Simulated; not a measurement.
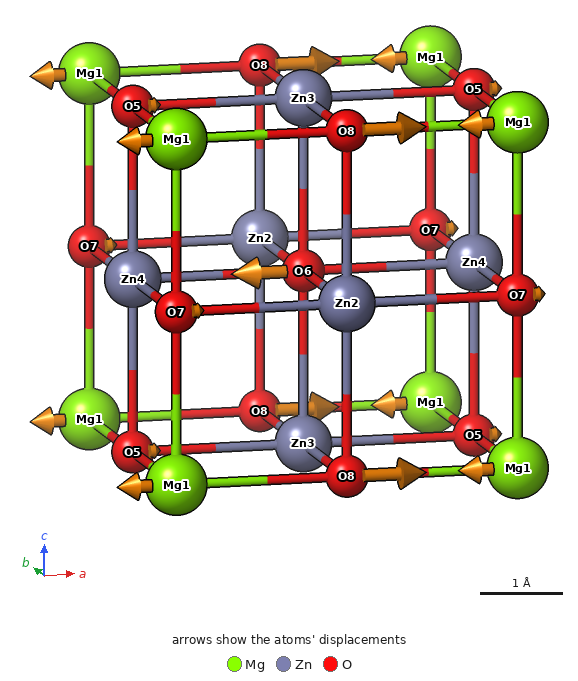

Phonons of solid MgZn3O4 (a generated structure), at the zone centre. The optical levels lie at 133 (×3), 154 (×3), 216 (×3), 294 (×3), 346 (×3), 352 (×3), 453 (×3) cm⁻¹. One mode is drawn. The orange arrows are the displacements of the atoms (eigenvector over the root of the mass), of arbitrary overall length and sign. The picture is a ball-and-stick view of the cell of the calculation, seen slightly off an axis.

These are results of DFT PBE, scalar-relativistic, plane waves, PAW, not measurements. Settings: plane-wave cutoff 420 eV; k-point mesh 6 × 6 × 6; occupations fixed; no spin polarisation.

Frequencies are those without the non-analytic (LO–TO) term.

To which level does it belong?

The level at 352 cm⁻¹. This is the T₁u mode (triply degenerate; one member of the set is drawn), optical level 6 of 7, counted from below, infrared-active by symmetry. All motion is along a; it stretches short Mg–O bonds (2.16 Å); the kinetic energy is shared as O 79 %, Mg 20 %, Zn 1 %. Its infrared intensity is 4.6 (D/Å)²/amu for the set.

Timing: the PBE phonon run behind this took 8.3 min (wall time) on one thread of Intel Xeon 6975P-C (Granite Rapids), with a peak memory of 1.4 GiB. The command was `dft run input.yaml --threads 1 --pin off --max-ram 2560MiB --backend cpu --events-out ev --progress --plain --runs-dir out`. The host was shared with other jobs. The program was a development build.
